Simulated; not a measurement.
System: InAs (slab), 2 atoms in the cell, honeycomb type, biaxial strain +0.070, atoms relaxed. Starting structure of the relaxation:

```xyz
2
Lattice="4.6389 0.0000 0.0000 -2.3195 4.0174 0.0000 0.0000 0.0000 28.0000" Properties=species:S:1:pos:R:3 pbc="T T T"
In    0.0000    2.6783   14.3343
As    2.3195    1.3391   13.6657
```

Method: DFT PBE+D3(BJ), scalar-relativistic, plane waves, PAW, no spin polarisation, 12×12×1 k mesh, 420 eV cutoff, Gaussian smearing of 0.01 eV.

What does the potential across the slab give for the work function?

The work function is 4.67 eV at the right face and 5.32 eV at the left. The vacuum levels differ by 0.65 eV, so the slab carries a dipole along its normal. The outermost atoms are 0.5 Å apart, which leaves 27.5 Å of vacuum in a cell 28.0 Å high.

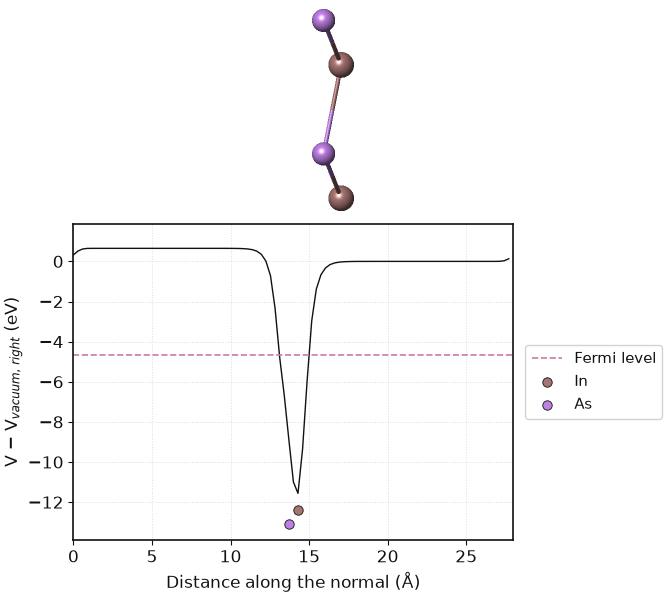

Plane-averaged electrostatic potential energy of an electron across the slab; circles at the bottom mark the heights of the atoms (positions after relaxation). The structure is drawn too.

The PBE+D3(BJ) relaxation behind this (2 atoms in its input) needed 94 s of wall time on one thread of Arm Neoverse V2, with a peak memory of 0.63 GiB. The host was shared, so the time is rough. The program was a development build.
